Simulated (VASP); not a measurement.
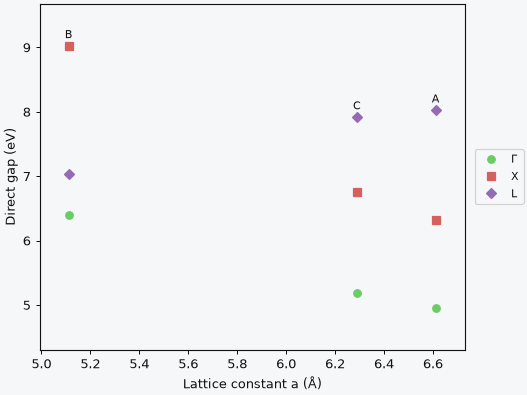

Direct gap at each named k point, for three rocksalt crystals against the lattice constant, each in a cell relaxed with r2SCAN. All by VASP with PBE, without spin-orbit coupling, no moments; potentials: VASP PAW recommended PBE set.

Which letter is which compound? They are KCl, RbCl and LiCl.

A is RbCl; B is LiCl; C is KCl.

How does the value at Γ change from Li to Rb?

LiCl 6.40, KCl 5.19 and RbCl 4.95 eV: it falls at each step to the heavier element.

| compound | a (Å) | k mesh | Γ (eV) | X (eV) | L (eV) |
| --- | --- | --- | --- | --- | --- |
| LiCl | 5.112 | 8×8×8 | 6.40 | 9.03 | 7.03 |
| KCl | 6.290 | 8×8×8 | 5.19 | 6.76 | 7.92 |
| RbCl | 6.612 | 6×6×6 | 4.95 | 6.32 | 8.03 |

LDA, GGA and most meta-GGA functionals understate gaps.

Timing: 3 timed runs behind this (PBE single point; inputs of 2 atoms) needed 7.6 to 44 s of wall time each, on one MPI rank of Intel Xeon 6975P-C or Intel Xeon Platinum 8488C. Launch command: `mpirun -np 1 vasp_std`. The hosts were shared, so the times are rough.
